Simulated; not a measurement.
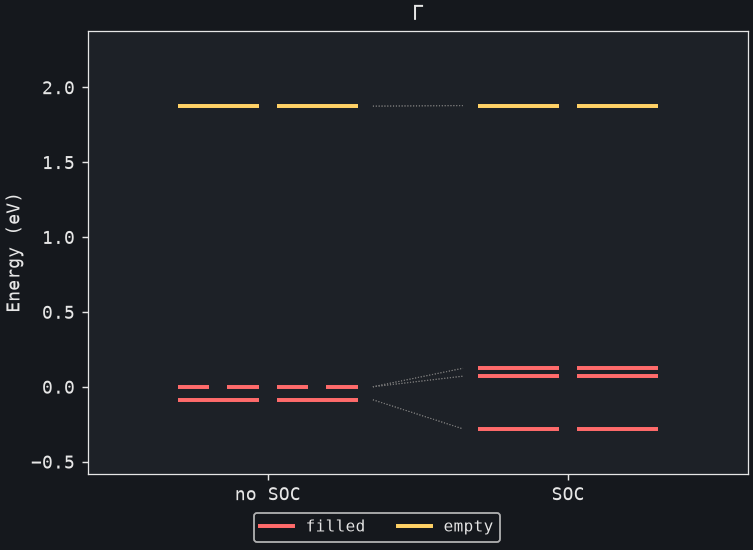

Levels at Γ, each bar one state with spin counted. Zero is the valence top without spin-orbit coupling, and the two sets are aligned on the mean of the six top valence states at Γ.

System: tetragonally strained zincblende ZnSe, space group I-4m2 (No. 119), 2 atoms in the primitive cell, relaxed with r2SCAN, then under −1 % epitaxial xy strain; a = 3.966 Å, c = 5.732 Å (tetragonal axes). Run without spin-orbit coupling: r2SCAN, built-in PAW set, 8×8×8 k mesh, 500 eV cutoff, fixed occupations. Run with it: r2SCAN, built-in PAW set, 8×8×8 k mesh, 500 eV cutoff, Fermi-Dirac smearing of 0.02 eV. Neither carries moments.

**How does spin-orbit coupling change the valence top at Γ?**

Without it a twofold level lies 0.087 eV above a single one. The coupling mixes them into three pairs, the lower two 0.053 and 0.405 eV under the top one.

**What happens to the direct gaps?**

The vertical gap goes from 1.87 to 1.75 eV at Γ.

**And the smallest gap over all k points computed?**

It narrows from 1.87 eV (valence top at Γ, conduction bottom at Γ) to 1.75 eV.

The PAW data sets were made with another functional. LDA, GGA and most meta-GGA functionals understate gaps.

Run times: of two timed runs behind this (inputs of 2 atoms), the shorter took 6.2 s of wall time and the longer 43 s, on 2 threads of AMD EPYC 7R13 (Zen 3), plus one NVIDIA H100 GPU for one of the runs. Of these: r2SCAN single point, 6.2 s on 2 threads. The hosts were shared, so the times are rough. The program was a development build.
